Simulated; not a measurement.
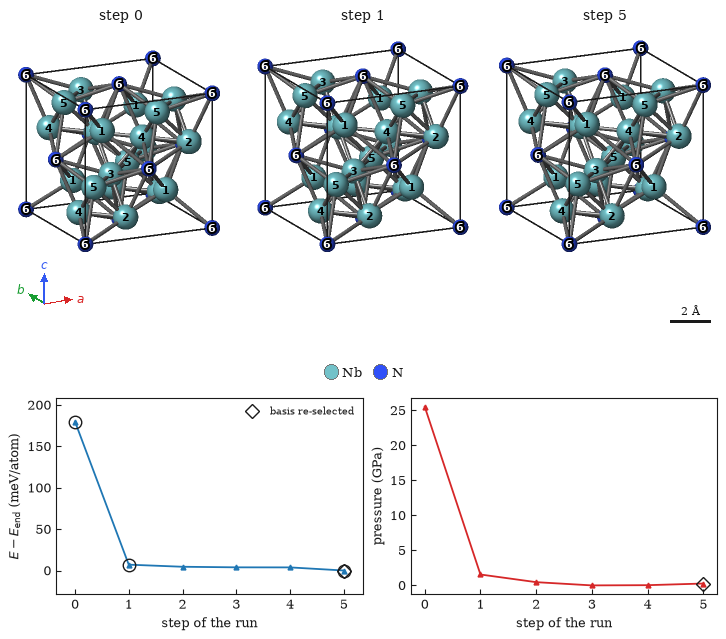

Frames of a relaxation of crystalline Nb$_{5}$N (a generated structure, set up in F-43m) (coarse preliminary run), marked on the history of the run. Style: ball-and-stick. Shown: the conventional cell (4 times the calculation's cell), slightly off an axis. Lengths and directions refer to the drawn axes.

All numbers below come from DFT PBE, scalar-relativistic, plane waves, PAW.

Input file:
```yaml
crystal:
  lattice:
    - [0.0, 3.58763874, 3.58763874]
    - [3.58763874, 0.0, 3.58763874]
    - [3.58763874, 3.58763874, 0.0]
  atoms:
    - { symbol: Nb, position: [0.25, 0.25, 0.25] }
    - { symbol: Nb, position: [0.62426262, 0.12721214, 0.62426262] }
    - { symbol: Nb, position: [0.62426262, 0.62426262, 0.12721214] }
    - { symbol: Nb, position: [0.62426262, 0.62426262, 0.62426262] }
    - { symbol: Nb, position: [0.12721214, 0.62426262, 0.62426262] }
    - { symbol: "N", position: [0.0, 0.0, 0.0] }
basis:
  ecutwfc: 420
kpoints:
  mp_grid: { grid: [4, 4, 4] }
hamiltonian:
  xc: pbe
scf:
  occupations: { method: gaussian, width: 0.1 }
  lower_state_search: "off"
output:
  forces: true
  stress: true
  eigenvalues: true
relax:
  adjacent_minimum: "off"
  f_tol: 0.04
  max_steps: 70
  cell: { stress_tol: 0.4 }
```

Run as
```bash
dft run input.yaml --threads 1 --pin off --max-ram 2560MiB --backend cpu --events-out ev --progress --plain --runs-dir out
```

> What happens along the run?

The energy falls by 180 meV per atom in 4 accepted moves (5 points after the start). Largest force component: 0.13 eV/Å at the start, 0.0012 eV/Å at the end. The pressure goes from 25.52 to 0.25 GPa. The SCF was repeated once at an unchanged geometry on a basis and grid sized afresh for the cell, which shifted the energy by 3.7 meV per atom at most. The largest moves relative to the cell, 0.015 Å, are those of Nb2, Nb3, Nb4 and Nb5. Nb4 goes along [−1 1 −1]. N stays in place. The drawn cell changes as follows: a = b = c 7.175 → 7.567 Å (+5.5 %); the volume changes by +17.3 %. Some distances before and after: Nb1–N6 3.107 → 3.277 Å, Nb2–N6 2.976 → 3.142 Å, Nb2–Nb3 2.552 → 2.716 Å, Nb1–Nb2 2.973 → 3.133 Å. The space group stays F-43m (No. 216). Cost: 19 s on 1 thread of Arm Neoverse V1, with other jobs on the host, peak memory 0.33 GiB. Energy changes below include the shifts from bases selected anew. From step 0 to 1: volume +15.4 %, energy −173 meV per atom. From step 1 to 5: Nb atoms move most (0.02 Å), volume +1.7 %, energy −7.1 meV per atom.

```
step  E − E(0), meV/atom  largest force component, eV/Å  pressure, GPa  volume, Å³/atom                      note
   0                0.00                         0.1297          25.52           15.392                          
   1             -172.81                         0.2248           1.54           17.755                          
   2             -175.35                         0.1389           0.44           17.952                          
   3             -176.04                         0.0449          -0.02           18.069                          
   4             -176.12                         0.0013           0.01           18.053                          
   5             -179.87                         0.0012           0.25           18.053  same geometry, new basis
```
